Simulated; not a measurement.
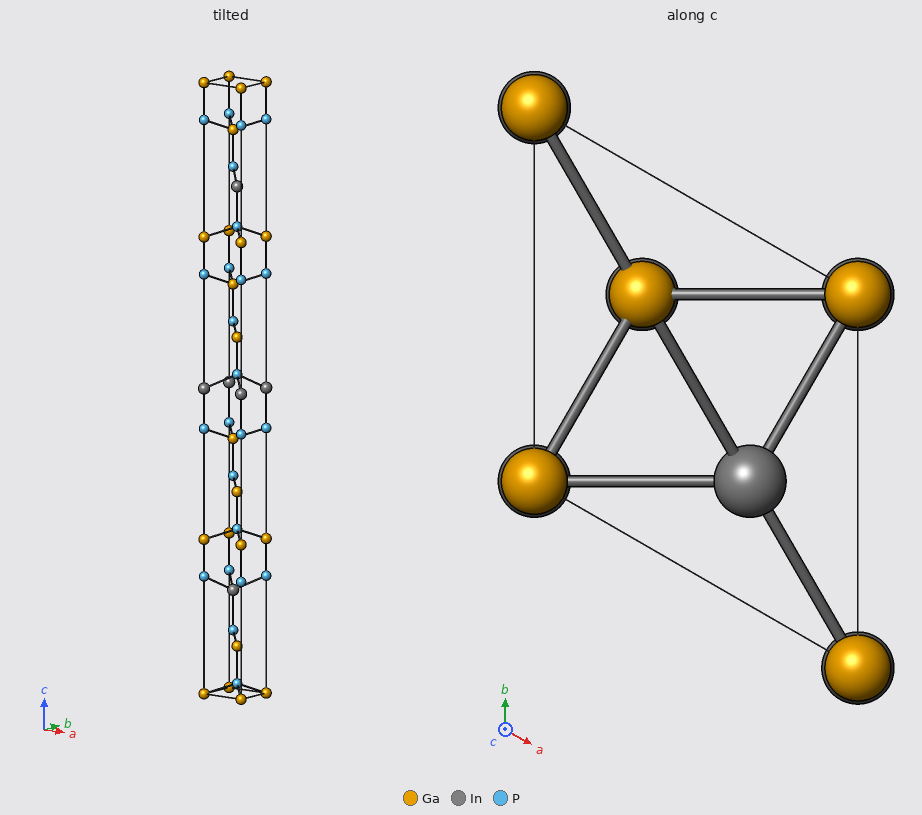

The structure above is drawn in ball-and-stick style and viewed slightly off an axis and along the c axis. Lines trace the edges of the conventional unit cell.

InGa3P4, space group R3m (No. 160), a = 3.93 Å, b = 3.93 Å, c = 38.69 Å, α = 90.00°, β = 90.00°, γ = 120.00°.

Theory: difference of finished runs, DFT, PBE0, plane waves, PAW. Numerical settings: plane waves up to 420 eV.

Predict the gap.

A semiconductor at this level, with a gap of 2.58 eV.

It derives from a structure type filled with these elements by a generator (whether the compound takes this form wasn't checked). Earlier steps of the study, as a rule a relaxation of our own, may have changed the cell and positions, so they can lie some per cent off the listed ones. It went into a calculation with the program.
